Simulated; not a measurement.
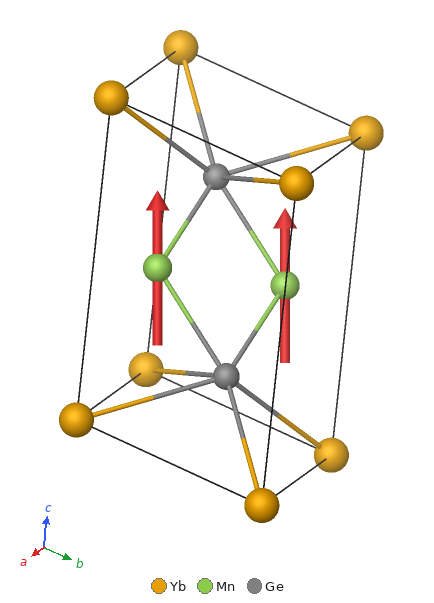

Crystal structure, ball-and-stick style, seen slightly off an axis. Lines trace the edges of the cell (the run's own, in a reduced setting). Arrows are the site magnetic moments above 0.25 μB; longer means larger, and red and blue are up and down (without spin-orbit coupling the axis itself is arbitrary).

This is the state reached for YbMn$_{2}$Ge$_{2}$. Calculation details: DFT PBE, scalar-relativistic, plane waves, PAW; E_cut = 420 eV, k-points about 0.22 Å⁻¹ apart, Gaussian smearing of 0.05 eV, collinear spins.

Classify the order and state the moments.

Answer. Ferromagnetic (within this cell). Site moments: 2 Mn +2.2 μB. The net spin moment of the whole cell is 4.3 μB.

The cell started as a structure type known for this compound. Relaxation method: DFT PBE, scalar-relativistic, plane waves, PAW.

Cost: the PBE cell relaxation behind this (5 atoms in its input) took 2.2 min of wall time on 4 threads of Arm Neoverse V2, with a peak memory of 1 GiB. The host was shared with other jobs. The program was a development build.
